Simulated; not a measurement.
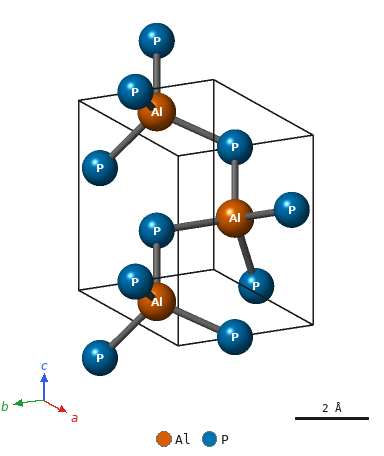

The image is a ball-and-stick drawing of a crystal, viewed from a general direction. The simulation cell is drawn as a box. A few atoms beyond the faces are included.

The input file of the run:
```yaml
crystal:
  lattice:
    - [3.8665674888, 0.0, 0.0]
    - [-1.9332837444, 3.3485456708, 0.0]
    - [0.0, 0.0, 6.3521130362]
  atoms:
    - { symbol: Al, position: [0.3333333333, 0.6666666667, 0.0001639875] }
    - { symbol: Al, position: [0.6666666667, 0.3333333333, 0.5001639875] }
    - { symbol: P, position: [0.3333333333, 0.6666666667, 0.3748360125] }
    - { symbol: P, position: [0.6666666667, 0.3333333333, 0.8748360125] }
kpoints:
  mp_grid: { grid: [6, 6, 4] }
hamiltonian:
  xc: r2scan
scf:
  occupations: { method: fixed }
dielectric: {}
```
Run as:
```sh
dft run input.yaml --threads 2 --pin off --max-ram 29491MiB --backend cpu --events-out ev --progress --plain --runs-dir out
```

Run with DFT, r2SCAN, plane waves, PAW and these settings: a cutoff energy of 500 eV, k-grid 6×6×4, no spin polarisation.

> Is it conducting or gapped at this level?

A semiconductor at this level, with a gap of 2.30 eV, indirect; the smallest direct gap is 2.91 eV.

> Give the high-frequency dielectric constant.

ε∞ averages 7.4.

It goes back to a structure type filled with these elements by a generator (whether the compound takes this form wasn't checked). Earlier steps of the study, as a rule a relaxation of our own, may have changed the cell and positions, so they can lie some per cent off the listed ones. The program was used for an electronic-structure calculation on it.

Run time: the run behind this (4 atoms in its input) took 60 s of wall time on 2 threads of AMD EPYC 7R13 (Zen 3), with a peak memory of 1.2 GiB. The host was shared, and the program was a development build.
